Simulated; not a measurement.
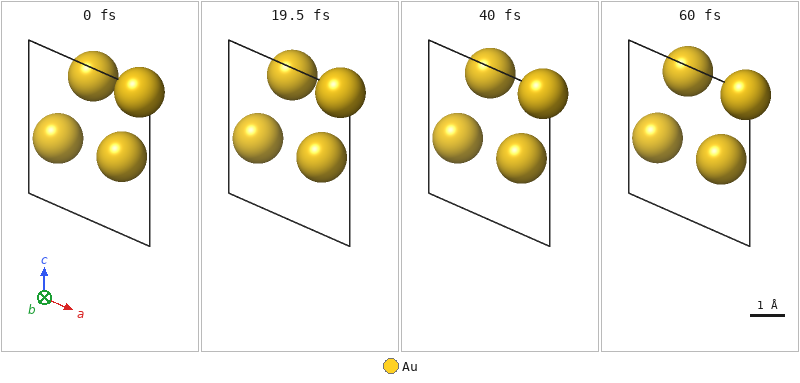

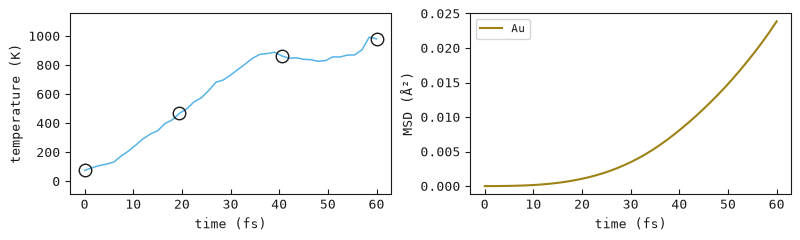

Molecular dynamics of a 4-atom cell of Au, 60 fs long. Frames and the history of the run. Style: spheres-only. Shown: the reduced simulation cell, along the b axis. Lengths and directions refer to the drawn axes.

Theory: DFT, PAW plane waves, PBEsol. Run with plane-wave cutoff 420 eV; k-point mesh 4 × 4 × 4; Fermi-Dirac smearing 0.1 eV; Langevin thermostat (NVT); set temperature 100 K; time step 1.5 fs.

Input file:
```yaml
crystal:
  lattice:
    - [-4.08791, 0.066554, 0.012097]
    - [-0.012097, -0.062136, 3.948413]
    - [-2.116557, 4.197518, 1.918119]
  atoms:
    - { symbol: Au, position: [0.055002, 0.085188, 0.977514] }
    - { symbol: Au, position: [0.575171, 0.468203, 0.949522] }
    - { symbol: Au, position: [0.298144, 0.759315, 0.441654] }
    - { symbol: Au, position: [0.750095, 0.231768, 0.505623] }
kpoints:
  mp_grid: { grid: [4, 4, 4] }
magnetization:
  spin_polarized: false
scf:
  occupations: { method: fermi_dirac, width: 0.1 }
hamiltonian:
  pseudopotentials: { kind: paw }
  xc: pbesol
basis:
  ecutwfc: 420
md:
  timestep: 1.5
  n_steps: 40
  ensemble: nvt_langevin
  temperature: 100.0
  initial_velocities: maxwell_boltzmann
  seed: 110112
```

Run as
```bash
dft run input.yaml --threads 2 --pin off --max-ram 2560MiB --backend cpu --events-out ev --progress --plain --runs-dir out
```

Q: What happens in this trajectory?

A: Root-mean-square distances from the starting positions over the second half, with the common drift of all atoms taken out: Au 0.11 Å. The run lasts only 60 fs, too short to tell vibration from diffusion. Over the second half the temperature averages 858 K (spread ±56 K). That is above the set 100 K, because the structure releases potential energy faster than the thermostat removes it. The potential energy still changes at the end, so equilibrium isn't shown. The potential energy in the second half lies on average 178 meV per atom below the first frame. The first frame is far from relaxed (forces up to 4.1 eV/Å), so much of the motion is the structure settling.

Limits of the set-up: the k-point mesh may be coarse for a cell with partly filled bands.

The run behind this (4 atoms in its input) needed 2 min of wall time on 2 threads of Arm Neoverse V1. The host was shared, so the time is rough. The program was a development build.
